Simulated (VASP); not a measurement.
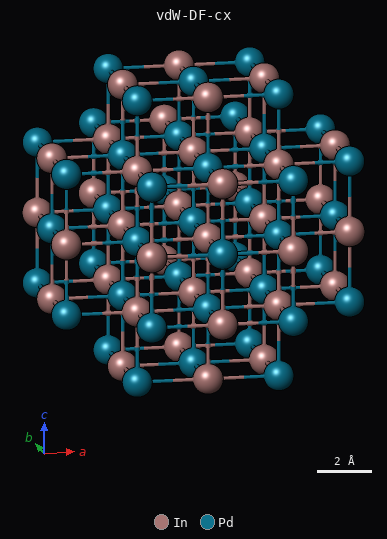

A crystal of InPd (a generated structure, set up in Fm-3m), relaxed (cell and atoms) with several functionals. The picture shows the result with vdW-DF-cx. A ball-and-stick model of the conventional cell (4 times the calculation's cell), seen slightly off an axis. Lengths and directions refer to the drawn axes.

Computed with VASP 6.6.1: VASP PAW PBE potentials, recommended. (plane-wave cutoff 600 eV; k-point mesh 8 × 8 × 8; occupations fermi-dirac; smearing width 0.05 eV; no spin polarisation)

```tsv
functional	volume (Å³/atom)	a (Å)
optB88-vdW	?	?
vdW-DF-cx	19.758	5.407
rev-vdW-DF2	20.229	5.449
SCAN	19.843	5.415
```

Fill in the missing row.

Answer. With optB88-vdW the volume is the largest of the series, above rev-vdW-DF2 (20.229). The calculation gives 20.626 Å³/atom (a = 5.485 Å). In order of volume: vdW-DF-cx < SCAN < rev-vdW-DF2 < optB88-vdW; the spread is 4.4 %.

Wall times with 2 atoms in the input: rev-vdW-DF2 cell relaxation, 2.5 min; optB88-vdW cell relaxation, 2.6 min; vdW-DF-cx cell relaxation, 4.1 min; SCAN cell relaxation, 6 min. They ran on one MPI rank of AMD EPYC 9R45 (Zen 5). Each time covers all that its run computed. The hosts were shared with other jobs.
